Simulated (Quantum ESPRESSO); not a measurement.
# Single-point calculation, with input and output: C

C (P4/mmm, 1 atom in the cell), computed with Kohn-Sham DFT of a periodic cell, PBE, SSSP 1.3 efficiency PBE, no spin polarisation (Quantum ESPRESSO 7.5).

The structure was built on a prototype by a generator; it need not be a known phase. The volume is scaled by 1.04.

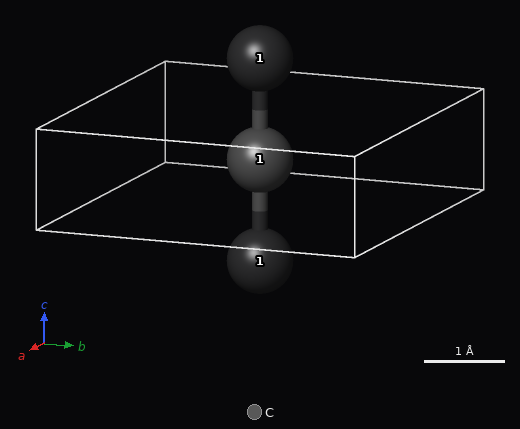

*The structure (ball-and-stick view of the cell of the calculation, seen slightly off an axis; neighbours outside the cell are drawn fainter; atoms are numbered from 1 in the order of the input).*

Near neighbours in the crystal (not all of them lie inside the picture): C has 2 C at 1.30 Å.

### The input
```
&CONTROL
  calculation = 'scf'
  prefix = 'pwscf'
  outdir = './tmp'
  pseudo_dir = './pseudo'
  tprnfor = .true.
  tstress = .true.
  disk_io = 'nowf'
/
&SYSTEM
  ibrav = 0
  nat = 1
  ntyp = 1
  ecutwfc = 55
  ecutrho = 440
  nbnd = 7
  occupations = 'smearing'
  smearing = 'fd'
  degauss = 0.00367493
/
&ELECTRONS
  conv_thr = 2d-10
  electron_maxstep = 120
  mixing_beta = 0.5
/
ATOMIC_SPECIES
C     12.0110 C.pbe-n-kjpaw_psl.1.0.0.UPF
CELL_PARAMETERS angstrom
   4.3111655004    0.0000000000    0.0000000000
   0.0000000000    4.3111655004    0.0000000000
   0.0000000000    0.0000000000    1.2991641719
ATOMIC_POSITIONS crystal
C      0.5000000000    0.5000000000    0.5000000000
K_POINTS automatic
6 6 20 0 0 0
```

Run on 1 thread of Arm Neoverse V2, 24 GiB of memory available, shared host.

Launch command:
```bash
OMP_NUM_THREADS=1 pw.x -in pw.in > pw.out
```

### Output
```
This program is part of the open-source Quantum ESPRESSO suite
     for quantum simulation of materials; please cite
         "P. Giannozzi et al., J. Phys.:Condens. Matter 21 395502 (2009);
         "P. Giannozzi et al., J. Phys.:Condens. Matter 29 465901 (2017);
         "P. Giannozzi et al., J. Chem. Phys. 152 154105 (2020);
          URL
     in publications or presentations arising from this work. More details at

     file C.pbe-n-kjpaw_psl.1.0.0.UPF: wavefunction(s)  2S 2P renormalized
     Message from routine setup:
     using ibrav=0 with symmetry is DISCOURAGED, use correct ibrav instead

     G-vector sticks info
     --------------------
     sticks:   dense  smooth     PW     G-vecs:    dense   smooth      PW
     Sum        2321    1161    421                25409     8955    1915

     Using Slab Decomposition

     bravais-lattice index     =            0
     lattice parameter (alat)  =       8.1469  a.u.
     unit-cell volume          =     162.9484 (a.u.)^3
     number of atoms/cell      =            1
     number of atomic types    =            1
     number of electrons       =         4.00
     number of Kohn-Sham states=            7
     kinetic-energy cutoff     =      55.0000  Ry
     charge density cutoff     =     440.0000  Ry
     scf convergence threshold =      2.0E-10
     mixing beta               =       0.5000
     number of iterations used =            8  plain     mixing
     Exchange-correlation= SLA  PW   PBX  PBC
                           (   1   4   3   4   0   0   0)

     celldm(1)=   8.146922  celldm(2)=   0.000000  celldm(3)=   0.000000
     celldm(4)=   0.000000  celldm(5)=   0.000000  celldm(6)=   0.000000

     crystal axes: (cart. coord. in units of alat)
               a(1) = (   1.000000   0.000000   0.000000 )
               a(2) = (   0.000000   1.000000   0.000000 )
               a(3) = (   0.000000   0.000000   0.301349 )

     reciprocal axes: (cart. coord. in units 2 pi/alat)
               b(1) = (  1.000000  0.000000  0.000000 )
               b(2) = (  0.000000  1.000000  0.000000 )
               b(3) = (  0.000000  0.000000  3.318415 )

     PseudoPot. # 1 for C  read from file:
     C.pbe-n-kjpaw_psl.1.0.0.UPF
     Pseudo is Projector augmented-wave + core cor, Zval =  4.0
     Generated using "atomic" code by A. Dal Corso  v.5.1
     Shape of augmentation charge: PSQ
     Using radial grid of 1073 points,  4 beta functions with:
                l(1) =   0
                l(2) =   0
                l(3) =   1
                l(4) =   1
     Q(r) pseudized with 0 coefficients

     atomic species   valence    mass     pseudopotential
     C                 4.00    12.01100     C ( 1.00)

     16 Sym. Ops., with inversion, found

   Cartesian axes

     site n.     atom                  positions (alat units)
         1        C      tau(   1) = (   0.5000000   0.5000000   0.1506744  )

     number of k points=   110  Fermi-Dirac smearing, width (Ry)=  0.0037

     Number of k-points >= 100: set verbosity='high' to print them.

     Dense  grid:    25409 G-vectors     FFT dimensions: (  60,  60,  18)

     Smooth grid:     8955 G-vectors     FFT dimensions: (  40,  40,  12)

     Check: negative core charge=   -0.000001

     Initial potential from superposition of free atoms

     starting charge       4.0000, renormalised to       4.0000
     Starting wfcs are    4 randomized atomic wfcs +    3 random wfcs

     Self-consistent Calculation

     iteration #  1     ecut=    55.00 Ry     beta= 0.50
     Davidson diagonalization with overlap
     ethr =  1.00E-02,  avg # of iterations =  5.8

     total energy              =     -18.35684126 Ry
     estimated scf accuracy    <       0.11903334 Ry

     iteration #  2     ecut=    55.00 Ry     beta= 0.50
     Davidson diagonalization with overlap
     ethr =  2.98E-03,  avg # of iterations =  1.2

     total energy              =     -18.36743944 Ry
     estimated scf accuracy    <       0.00584452 Ry

     iteration #  3     ecut=    55.00 Ry     beta= 0.50
     Davidson diagonalization with overlap
     ethr =  1.46E-04,  avg # of iterations =  2.6

     total energy              =     -18.36831290 Ry
     estimated scf accuracy    <       0.00036757 Ry

     iteration #  4     ecut=    55.00 Ry     beta= 0.50
     Davidson diagonalization with overlap
     ethr =  9.19E-06,  avg # of iterations =  3.1

     total energy              =     -18.36832748 Ry
     estimated scf accuracy    <       0.00002043 Ry

     iteration #  5     ecut=    55.00 Ry     beta= 0.50
     Davidson diagonalization with overlap
     ethr =  5.11E-07,  avg # of iterations =  1.8

     total energy              =     -18.36833227 Ry
     estimated scf accuracy    <       0.00000016 Ry

     iteration #  6     ecut=    55.00 Ry     beta= 0.50
     Davidson diagonalization with overlap
     ethr =  4.10E-09,  avg # of iterations =  2.0

     total energy              =     -18.36833231 Ry
     estimated scf accuracy    <       0.00000002 Ry

     iteration #  7     ecut=    55.00 Ry     beta= 0.50
     Davidson diagonalization with overlap
     ethr =  4.10E-10,  avg # of iterations =  1.5

     total energy              =     -18.36833231 Ry
     estimated scf accuracy    <          4.7E-10 Ry

     iteration #  8     ecut=    55.00 Ry     beta= 0.50
     Davidson diagonalization with overlap
     ethr =  1.19E-11,  avg # of iterations =  1.9

     End of self-consistent calculation

     Number of k-points >= 100: set verbosity='high' to print the bands.

     the Fermi energy is    -1.0597 ev

!    total energy              =     -18.36833231 Ry
     total all-electron energy =       -76.132430 Ry
     estimated scf accuracy    <          1.6E-11 Ry
     smearing contrib. (-TS)   =      -0.00053212 Ry
     internal energy E=F+TS    =     -18.36780019 Ry

     The total energy is F=E-TS. E is the sum of the following terms:
     one-electron contribution =     -11.39375905 Ry
     hartree contribution      =       6.67248248 Ry
     xc contribution           =      -4.51923700 Ry
     ewald contribution        =      -2.95848554 Ry
     one-center paw contrib.   =      -6.16880108 Ry

     convergence has been achieved in   8 iterations

     Forces acting on atoms (cartesian axes, Ry/au):

     atom    1 type  1   force =     0.00000000    0.00000000    0.00000000

     Total force =     0.000000     Total SCF correction =     0.000000

     Computing stress (Cartesian axis) and pressure

          total   stress  (Ry/bohr**3)                   (kbar)     P=      -34.54
  -0.00002891   0.00000000   0.00000000           -4.25        0.00        0.00
   0.00000000  -0.00002891   0.00000000            0.00       -4.25        0.00
   0.00000000   0.00000000  -0.00064660            0.00        0.00      -95.12

=------------------------------------------------------------------------------=
   JOB DONE.
=------------------------------------------------------------------------------=
```

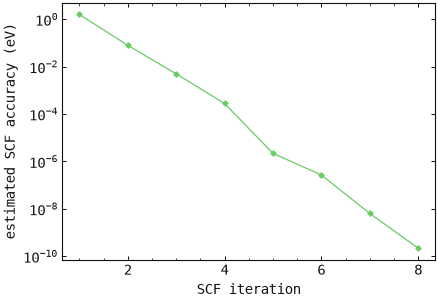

*Convergence of the self-consistent field: estimated SCF accuracy against the iteration.*

The field takes 8 iterations in all.

### Key numbers

```json
{"quantity": "outcome", "value": "converged"}
{"quantity": "space group (tolerance 0.01 Å)", "value": "P4/mmm (123)"}
{"quantity": "electrons treated", "value": "4"}
{"quantity": "free energy", "value": "−249.9139 eV"}
{"quantity": "Fermi energy", "value": "−1.060 eV"}
{"quantity": "gap on the k-point mesh", "value": "none (metallic)"}
{"quantity": "pressure", "value": "−3.45 GPa"}
{"quantity": "largest force (length of the vector)", "value": "under 0.001 eV/Å"}
{"quantity": "wall time", "value": "7.4 s"}
{"quantity": "peak memory", "value": "0.06 GiB"}
```
